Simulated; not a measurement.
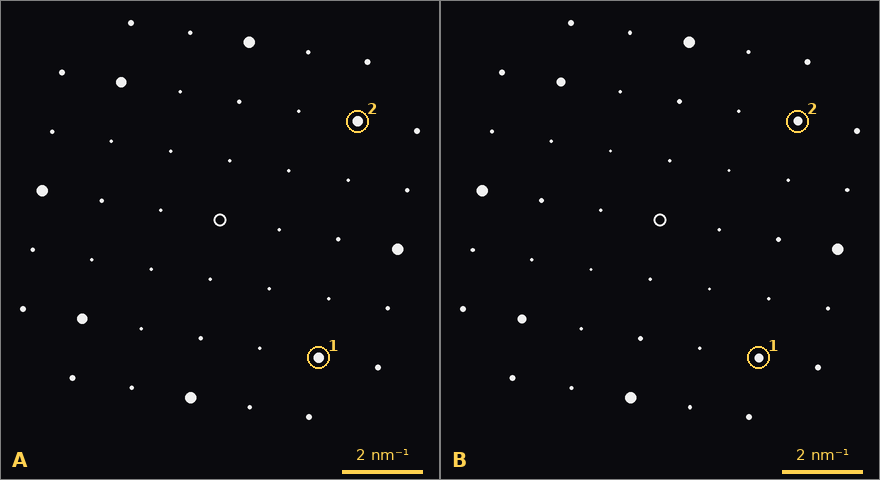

Kinematic electron diffraction patterns (300 kV, B = 0.5 Å², same scale) along [110] of the run's own cell, for the start and the end of one relaxation of Mn with DFT r2SCAN, scalar-relativistic, plane waves, PAW. k mesh 4×4×4. The start is a known structure type, and the relaxation ends in the nearest stationary point of its symmetry, not necessarily the ground state. Spot 1 is -2 2 -2 and spot 2 is -2 2 2 in both.

Start structure:

```
CELL_PARAMETERS angstrom
-4.68156 4.68156 4.68156
4.68156 -4.68156 4.68156
4.68156 4.68156 -4.68156
ATOMIC_POSITIONS crystal
Mn 0.00000 0.00000 0.00000
Mn 0.35115 0.35115 0.35115
Mn 0.00000 0.00000 0.64885
Mn 0.00000 0.64885 0.00000
Mn 0.64885 0.00000 0.00000
Mn 0.18369 0.80517 0.80517
Mn 0.00000 0.37852 0.19483
Mn 0.00000 0.19483 0.37852
Mn 0.81631 0.62148 0.62148
Mn 0.80517 0.18369 0.80517
Mn 0.37852 0.00000 0.19483
Mn 0.62148 0.81631 0.62148
Mn 0.19483 0.00000 0.37852
Mn 0.80517 0.80517 0.18369
Mn 0.62148 0.62148 0.81631
Mn 0.37852 0.19483 0.00000
Mn 0.19483 0.37852 0.00000
Mn 0.70943 0.31858 0.31858
Mn 0.00000 0.39085 0.68142
Mn 0.00000 0.68142 0.39085
Mn 0.29057 0.60915 0.60915
Mn 0.31858 0.70943 0.31858
Mn 0.39085 0.00000 0.68142
Mn 0.60915 0.29057 0.60915
Mn 0.68142 0.00000 0.39085
Mn 0.31858 0.31858 0.70943
Mn 0.60915 0.60915 0.29057
Mn 0.39085 0.68142 0.00000
Mn 0.68142 0.39085 0.00000
```

Question: Which pattern belongs to the start structure, and which to the relaxed one?

Answer: B is the start: its cell gives d(1) = 2.341 Å, d(2) = 2.341 Å and an angle of 90.0°. The spot positions hardly differ, so the intensities decide: those computed from the start structure match B, and A is the relaxed structure.

Question: Name reflections whose intensity changes strongly on relaxation.

Answer: 2 -2 -2 goes from 37 to 70 % of the strongest spot.

Question: Summarise the relaxation behind the change.

Answer: The cell was held fixed; with the mean shift removed, the atoms moved by up to 0.07 Å relative to the cell; the space group stayed I-43m (No. 217); the free energy fell by 15 meV an atom.
